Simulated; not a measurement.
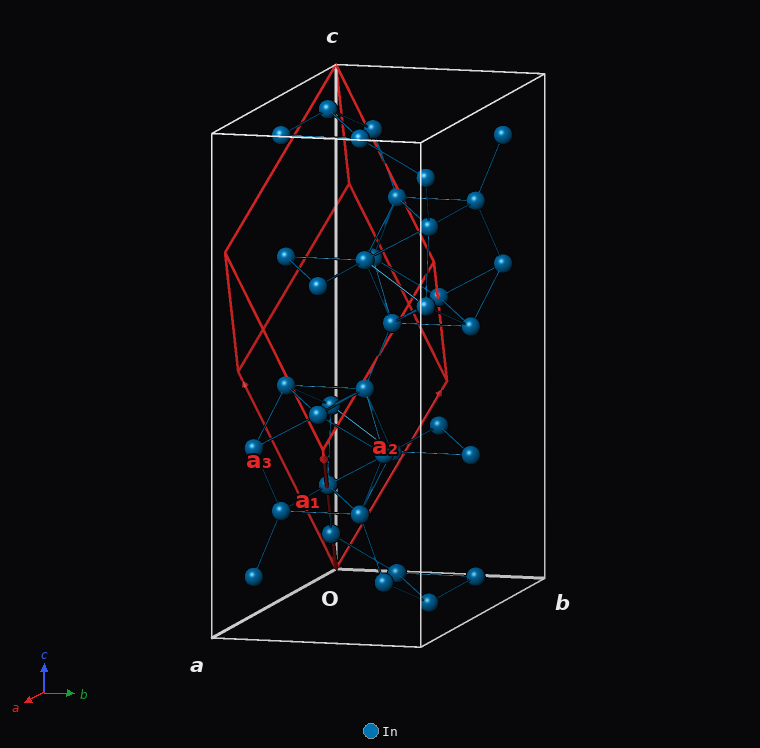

For In, the geometry relaxed with the program, DFT PBEsol, scalar-relativistic, plane waves, PAW; the starting structure was generated, so it need not be a known form of this composition: the conventional cell (thin) and a primitive cell (coloured, vectors a₁, a₂, a₃). Geometry calculated from the standardised cell; symmetry tolerance 0.002 Å.

a = 7.991 Å, b = 7.991 Å, c = 21.005 Å, α = 90.00°, β = 90.00°, γ = 120.00°.

Q: What is the centring, and how are the primitive vectors built?

A: R, rhombohedral (trigonal, hexagonal axes), with lattice points at (0, 0, 0), (2/3, 1/3, 1/3), (1/3, 2/3, 2/3). a₁ = 2/3 a + 1/3 b + 1/3 c; a₂ = −1/3 a + 1/3 b + 1/3 c; a₃ = −1/3 a − 2/3 b + 1/3 c.

Q: Give the primitive cell's size and content.

A: Edges 8.385, 8.385, 8.385 Å; angles 56.91°, 56.91°, 56.91°; volume 387.17 Å³, 1/3 of the conventional cell; 12 of its 36 atoms.

The PBEsol cell relaxation behind this (12 atoms in its input) took 23 min on one thread (processor not recorded). The program was a development build.
